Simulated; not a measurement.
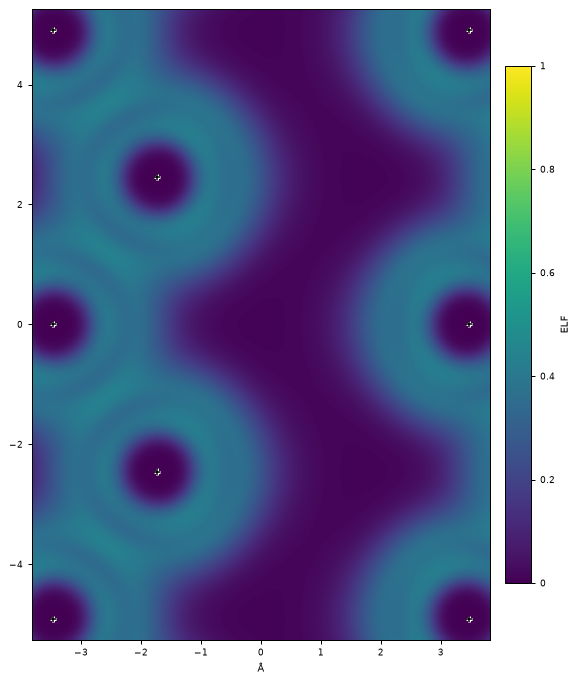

The ELF on a plane through atoms (crosses mark nuclei in the plane).

Theory: DFT, revPBE, plane waves (420 eV) with PAW, scalar-relativistic.

Candidates:
A. Pb, a = 6.94 Å, b = 6.94 Å, c = 6.94 Å, α = 90.00°, β = 90.00°, γ = 90.00°. Space group Fd-3m; set up as Pb, diamond; a generated structure, not necessarily the stable one; changed on purpose from its base cell (volume × 0.92); computed pressure about 2 GPa in this cell.
B. Ru, a = 2.72 Å, b = 2.72 Å, c = 8.73 Å, α = 90.00°, β = 90.00°, γ = 120.00°. Space group P6₃/mmc; set up as Ru, dhcp; a generated structure, not necessarily the stable one; a base cell at its own volume; computed without spin polarisation.

Q: Which system is this?

A: Candidate A: Pb on the (011) plane of the conventional cell, which holds Pb. Pb–Pb (3.01 Å): the ELF is about 0.45 at the midpoint.

Time and hardware: of two timed runs behind this (revPBE equation of state), the shorter took 1.4 s of wall time and the longer 4.6 s, on 2 threads of Intel Xeon 6975P-C (Granite Rapids) or Intel Xeon Platinum 8375C (Ice Lake). Shared hosts; development build.
